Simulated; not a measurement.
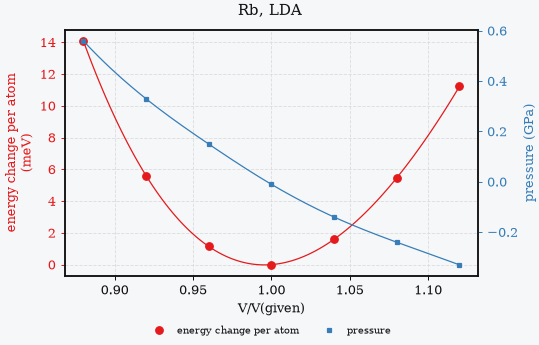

The plot gives the computed energy change per atom and pressure against V/V(given) for Rb, space group P6_3/mmc (No. 194).

Structure:
```cif
data_structure
_symmetry_space_group_name_H-M 'P 1'
_symmetry_Int_Tables_number 1
_cell_length_a 4.7824
_cell_length_b 4.7824
_cell_length_c 7.8860
_cell_angle_alpha 90.000
_cell_angle_beta 90.000
_cell_angle_gamma 120.000
_cell_volume 156.20
loop_
_atom_site_label
_atom_site_type_symbol
_atom_site_fract_x
_atom_site_fract_y
_atom_site_fract_z
_atom_site_occupancy
Rb1 Rb 0.33333 0.66667 0.25000 1
Rb2 Rb 0.66667 0.33333 0.75000 1
```

Computed with an electronic-structure code: plane-wave DFT, scalar-relativistic PAW made under PBE with cores redone for the functional, no dispersion; the given relaxed cell is scaled uniformly, energy at zero smearing counts from the unscaled cell, pressure at the given Fermi-Dirac smearing is positive in compression. Level: LDA, no spin polarisation.

```csv
setting,value
wave cutoff,420 eV
smearing width,0.1 eV
k mesh,9×9×5
```

V(given) is 78.10 Å³/atom.

**Give the fitted equation-of-state parameters.**

A third-order Birch–Murnaghan fit gives V0 = 77.75 Å³/atom, B0 = 3.56 GPa and B′ = 3.7.

**Read off the course of the pressure.**

It falls from 0.56 GPa at V/V(given) 0.88 to −0.33 GPa at 1.12, and changes sign near 1.00.

Run times: 7 timed runs behind this (inputs of 2 atoms) needed 1.6 to 2.6 s of wall time each (median 2.5 s), on 2 threads (processor not recorded). The program was a development build.
